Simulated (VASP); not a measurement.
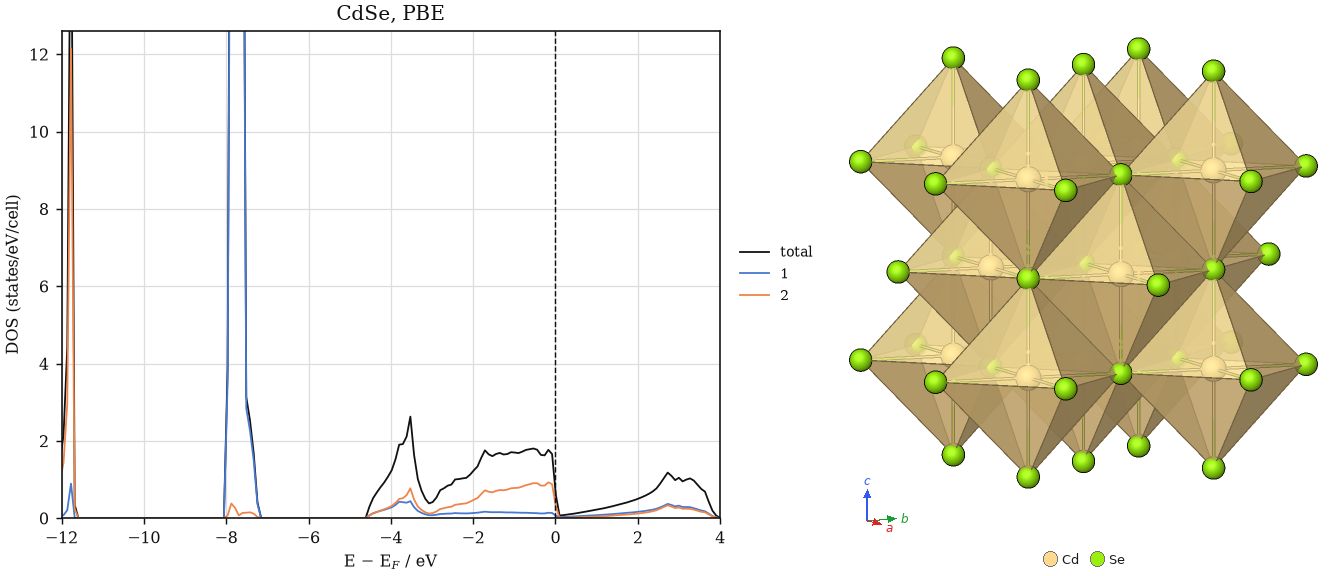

Density of states, beside the structure. Energies are counted from the Fermi level. The partial curves are projected inside the PAW spheres; the rest of the total lies in parts that aren't drawn and between the spheres.

Calculation on rocksalt CdSe, space group Fm-3m (No. 225), 2 atoms in the primitive cell; cubic a = 5.856 Å.

VASP 6.6.1; PBE, VASP PAW PBE potentials, release 64 (Cd, Se), no spin polarisation, no spin-orbit coupling, 10×10×10 k mesh in the self-consistent step, 520 eV cutoff, Gaussian smearing of 0.034 eV.

> The numbered curves are projections. Which is which? The candidates: Cd, Se.

1 is Cd; 2 is Se.

> Metal or insulator, and how many states lie at the Fermi level?

It is a metal. The density of states is about 0.82 per eV and cell at the Fermi level (mean within 0.1 eV) and changes fast nearby: within 0.3 eV it runs from 0.07 to 1.8 per eV and cell.

The density of states was taken on a 15×15×15 mesh with the tetrahedron method. Spin-orbit coupling is left out, which matters for Se. A semilocal functional can make such a compound a metal by letting its bands overlap. The usual form of CdSe is wurtzite or zincblende. The cell was built from a pattern and not relaxed, so its bond lengths can be off.

The VASP run behind this (2 atoms in its input) took 61 s (wall time) on one MPI rank of AMD EPYC 7R13 (Zen 3). Launch command: `mpirun -np 1 vasp_std > vasp.out`. The host was shared, so the time is rough.
